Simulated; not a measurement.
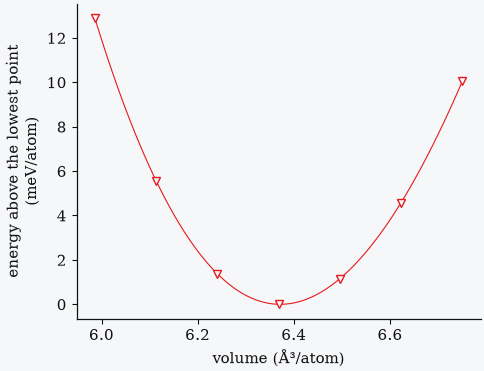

The plot gives the computed energy above the lowest point against volume for HO₂, space group Fm-3m (No. 225) (one of a set of cubic test structures, which need not be the stable phase).

Calculation (development build): equation of state of a cubic crystal from periodic Kohn-Sham density functional theory without spin, third-order Birch-Murnaghan fit to the free energies; pressure corrected for the finite basis. Level: PBE.

structure type fluorite; atoms in cell 3; space group number 225; lattice centring face-centred primitive; k mesh 44×44×44; occupation method Fermi–Dirac; occupation width 0.06123 eV; wave cutoff 420 eV; datasets soft-1 PAW; density tolerance 1e−07 eV; bands 11; density cutoff ratio 4; search for lower states default.

### How stiff is the solid, and where is its volume at rest?

A third-order Birch–Murnaghan fit gives V0 = 6.37 Å³/atom, B0 = 159 GPa and B′ = 4.4.

Caveats: cubic model structure, not the ambient form.
